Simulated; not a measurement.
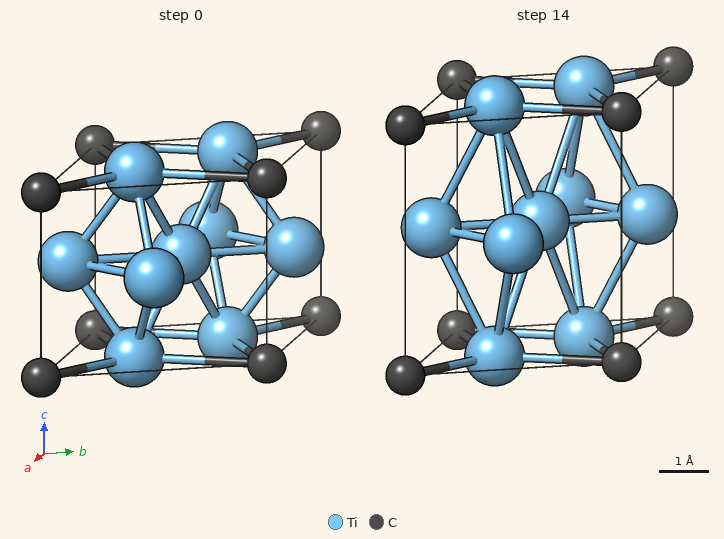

The structure of a crystal of Ti5C (a generated structure, set up in P6/mmm) (coarse preliminary run) before (left) and after (right) a relaxation, at one scale.

A ball-and-stick model of the cell of the calculation, seen slightly off an axis.

All numbers below come from DFT PBE, scalar-relativistic, plane waves, PAW.

Input
```yaml
crystal:
  lattice:
    - [4.91298161, 0.0, 0.0]
    - [-2.4564908, 4.25476688, 0.0]
    - [0.0, 0.0, 3.94456341]
  atoms:
    - { symbol: Ti, position: [0.33333333, 0.66666667, 0.0] }
    - { symbol: Ti, position: [0.66666667, 0.33333333, 0.0] }
    - { symbol: Ti, position: [0.5, 0.0, 0.5] }
    - { symbol: Ti, position: [0.5, 0.5, 0.5] }
    - { symbol: Ti, position: [0.0, 0.5, 0.5] }
    - { symbol: C, position: [0.0, 0.0, 0.0] }
basis:
  ecutwfc: 420
kpoints:
  mp_grid: { grid: [6, 6, 4] }
hamiltonian:
  xc: pbe
scf:
  occupations: { method: gaussian, width: 0.1 }
  lower_state_search: "off"
output:
  forces: true
  stress: true
  eigenvalues: true
relax:
  adjacent_minimum: "off"
  f_tol: 0.04
  max_steps: 70
  cell: { stress_tol: 0.4 }
```

Command:
```bash
dft run input.yaml --threads 1 --pin off --max-ram 2560MiB --backend cpu --events-out ev --progress --plain --runs-dir out
```

Describe what moved and what it gained.

Answer. No atom moves by more than 0.005 Å relative to the cell. The drawn cell changes as follows: a = b 4.913 → 4.702 Å (−4.3 %), c 3.945 → 5.329 Å (+35.1 %); the volume changes by +23.7 %. Some distances before and after: Ti1–Ti3 2.429 → 2.990 Å, Ti1–C6 2.837 → 2.715 Å, Ti1–Ti2 2.837 → 2.715 Å, Ti3–Ti4 2.456 → 2.351 Å. The space group stays P6/mmm (No. 191). The energy falls by 418 meV per atom in 11 accepted moves (14 points after the start). All forces vanish by symmetry, so only the cell relaxes. Pressure: 24.11 GPa at the start and −0.11 GPa at the end. The line search rejected the trial step at point 7 of the run, counted from 0. The SCF was repeated twice at an unchanged geometry on a basis and grid sized afresh for the cell, which shifted the energy by 48.2 meV per atom at most. Cost: 2.8 min on 1 thread of Intel(R) Xeon(R) Processor @ 2.50GHz (Skylake/Cascade Lake), with other jobs on the host, peak memory 0.42 GiB.

Limits of the set-up: the k-point mesh may be coarse for a cell with partly filled bands.
